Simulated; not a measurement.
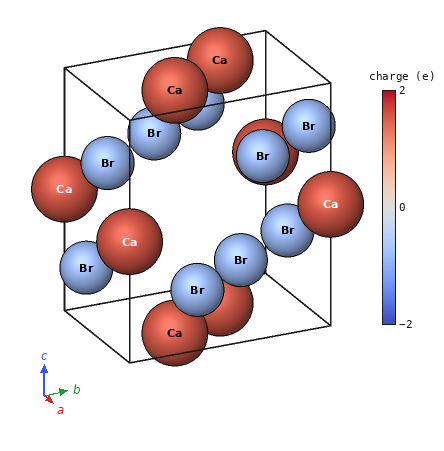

Spheres-only representation of a periodic structure, projected slightly off an axis. One simulation cell is outlined, and atoms on its boundary appear in each equivalent place. The atoms of this CaBr₂ cell are coloured by their Bader charge.

The calculation: DFT PBE, scalar-relativistic, plane waves, PAW, with E_cut = 420 eV, a 6×6×4 grid in reciprocal space, Gaussian smearing of 0.02 eV, no spin polarisation.

**Describe the charge distribution among the elements.**

Most positive: Ca; most negative: Br. Charges: about Ca +1.5 to +1.6 e; Br -0.8 e.

The structure was taken from a structure type filled with these elements by a generator (whether the compound takes this form wasn't checked). Earlier steps of the study may have refined or changed the cell and positions. An electronic-structure calculation with the program was run on it.

The PBE single point behind this (9 atoms in its input) took 55 s of wall time on 4 threads of Arm Neoverse V1, with a peak memory of 1.5 GiB. The host was shared, and the program was a development build.
